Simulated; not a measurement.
```
CELL_PARAMETERS angstrom
8.60349 0.00000 0.00000
0.00000 8.60349 0.00000
0.00000 0.00000 8.60349
ATOMIC_POSITIONS crystal
Gd 0.75000 0.25000 0.25000
Gd 0.25000 0.75000 0.25000
Gd 0.25000 0.25000 0.75000
Gd 0.75000 0.75000 0.75000
Gd 0.50000 0.00000 0.00000
Gd 0.00000 0.50000 0.00000
Gd 0.00000 0.00000 0.50000
Gd 0.50000 0.50000 0.50000
Mg 0.12500 0.62500 0.62500
Mg 0.62500 0.12500 0.62500
Mg 0.62500 0.62500 0.12500
Mg 0.12500 0.12500 0.12500
Mg 0.12500 0.87500 0.87500
Mg 0.62500 0.37500 0.87500
Mg 0.62500 0.87500 0.37500
Mg 0.12500 0.37500 0.37500
Mg 0.37500 0.62500 0.87500
Mg 0.87500 0.12500 0.87500
Mg 0.87500 0.62500 0.37500
Mg 0.37500 0.12500 0.37500
Mg 0.37500 0.87500 0.62500
Mg 0.87500 0.37500 0.62500
Mg 0.87500 0.87500 0.12500
Mg 0.37500 0.37500 0.12500
```

Space group Fd-3m; a generated structure, not necessarily the stable one; built by placing these elements on a known structure type; spin-polarised.

All numbers below come from DFT PBE, scalar-relativistic, plane waves, PAW.

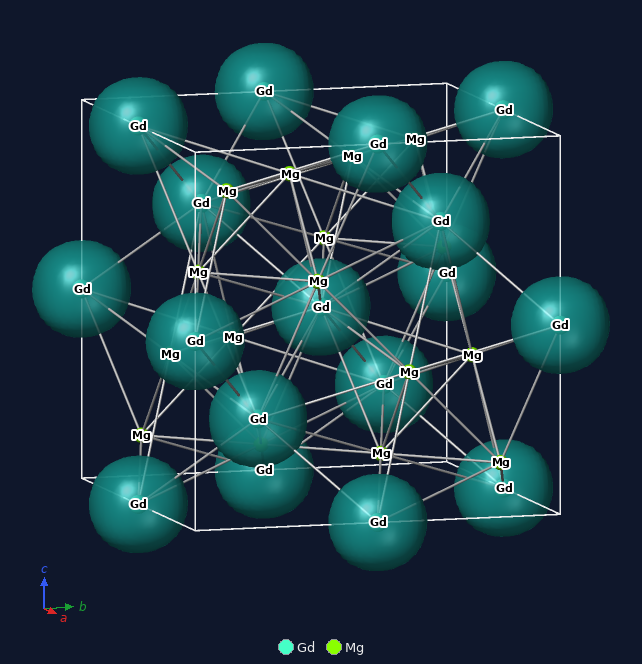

GdMg2. Isosurfaces of the spin density (up minus down) at +0.06 (teal) and −0.06 e/Å³ (pink), seen slightly off an axis. Sticks mark near contacts.

### Which atoms carry the moments, and with what signs?

The spin density sits on Gd: +7.2 μB (×8) in one cell of 24 atoms: parallel moments (a ferromagnetic arrangement) in this solution. The cell of the calculation (24 atoms) carries 60.9 μB of net spin moment. Only one sign reaches the isovalue.

Time and hardware: the PBE single point behind this (24 atoms in its input) took 27 s (wall time) on 8 threads of Arm Neoverse V2, with a peak memory of 3.8 GiB. Command: `dft run input.yaml --threads 8 --pin off --max-ram 14336MiB --backend cpu --events-out ev --progress --plain --runs-dir out`. The host was shared, so the time is rough. The program was a development build.
